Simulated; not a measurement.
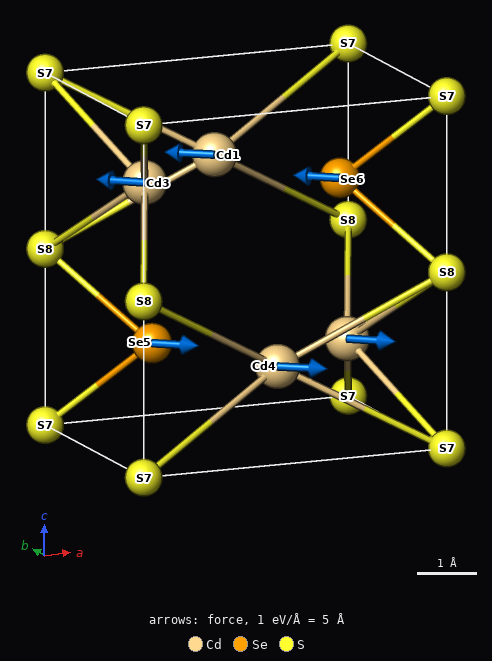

Starting geometry of solid Cd$_{2}$SeS (built on the K2SbAu-63 type type) with the computed forces as blue arrows. A ball-and-stick model of the cell of the calculation, seen slightly off an axis.

All numbers below come from DFT, PBEsol, plane waves, PAW. (plane-wave cutoff 420 eV; k-point mesh 4 × 4 × 4; occupations fermi dirac; smearing width 0.03 eV; no spin polarisation; cell and atoms relaxed; force threshold 0.01 eV/Å; at most 120 steps)

Q: Is this structure relaxed? If not, where do the atoms go?

A: It isn't relaxed: the largest force vector, on Cd atoms, is 0.18 eV/Å. The atoms end up moving mostly along the starting forces (cosine between the two patterns 0.96). The largest moves relative to the cell, 0.71 Å, are those of Cd atoms. Largest moves by element: Cd 0.71 Å, Se 0.45 Å. S stays in place. The drawn cell changes as follows: a = b 6.168 → 5.413 Å (−12.2 %), c 6.139 → 7.029 Å (+14.5 %), γ 73.7° → 61.3°; the volume changes by −19.4 %. Some distances before and after: Cd–S 3.365 → 2.742 Å, Cd–Se 3.336 → 2.913 Å, Cd–Se 3.400 → 3.010 Å, S–Se 2.497 → 2.606 Å. Bond angles that change, for instance: S–Se–S 75.8° → 84.8°. The space group stays Cmcm (No. 63). Over 16 accepted moves (18 points after the start) the energy falls by 401 meV per atom. Largest force component: 0.18 eV/Å at the start, 0.00095 eV/Å at the end. Pressure: −5.81 GPa at the start and 0.00 GPa at the end. At 2 points the geometry stayed and the basis and grid were re-selected for the new cell (energy shift of 0.3 meV per atom at most each time).

Run time: the PBEsol relaxation behind this (8 atoms in its input) took 75 s (wall time) on 4 threads of AMD EPYC 7B13 (Zen 3), with a peak memory of 0.95 GiB. The command was `dft run input.yaml --threads 4 --pin off --max-ram 4608MiB --backend cpu --events-out ev --progress --plain --runs-dir out`. The host was shared with other jobs. The program was a development build.
